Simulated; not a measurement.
System: Si, space group P6_3/mmc (No. 194).

Structure:
```
CELL_PARAMETERS angstrom
2.67537 0.00000 0.00000
-1.33768 2.31693 0.00000
0.00000 0.00000 8.88703
ATOMIC_POSITIONS crystal
Si 0.00000 0.00000 0.00000
Si 0.00000 0.00000 0.50000
Si 0.33333 0.66667 0.25000
Si 0.66667 0.33333 0.75000
```

How it was computed, with an electronic-structure code: plane-wave DFT, scalar-relativistic PAW made under PBE with cores redone for the functional, no dispersion; the given relaxed cell is scaled uniformly, energy at zero smearing counts from the unscaled cell, pressure at the given Fermi-Dirac smearing is positive in compression. Level: r2SCAN, no spin polarisation.

- wave cutoff: 500 eV
- smearing width: 0.1 eV
- k mesh: 15×15×4

V(given) is 13.77 Å³/atom.

Describe the result: the energy change per atom and pressure against V/V(given). The V/V(given) takes the values 0.88, 0.92, 0.96, 1.00, 1.04, 1.08, 1.12.

A third-order Birch–Murnaghan fit gives V0 = 13.73 Å³/atom, B0 = 88.8 GPa and B′ = 5.1. The energy change per atom is 67.46 meV at V/V(given) 0.88 and 45.65 meV at 1.12; the lowest computed point is at V/V(given) 1.00 (0.00 meV), in a single well. The pressure falls from 15.28 GPa at V/V(given) 0.88 to −7.66 GPa at 1.12, and changes sign near 1.00.

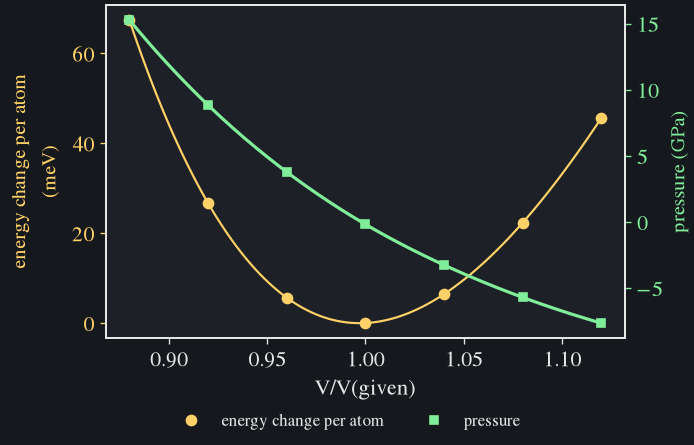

Timing: 7 timed runs behind this (r2SCAN equation of state; inputs of 4 atoms) took 11 to 19 s of wall time each (median 13 s), on one thread of Intel Xeon Platinum 8259CL (Skylake/Cascade Lake). Launch command: `dft run input.yaml --threads 1 --pin off --max-ram 3584MiB --backend cpu --events-out ev --progress --plain --runs-dir out`. The hosts were shared, and the program was a development build.
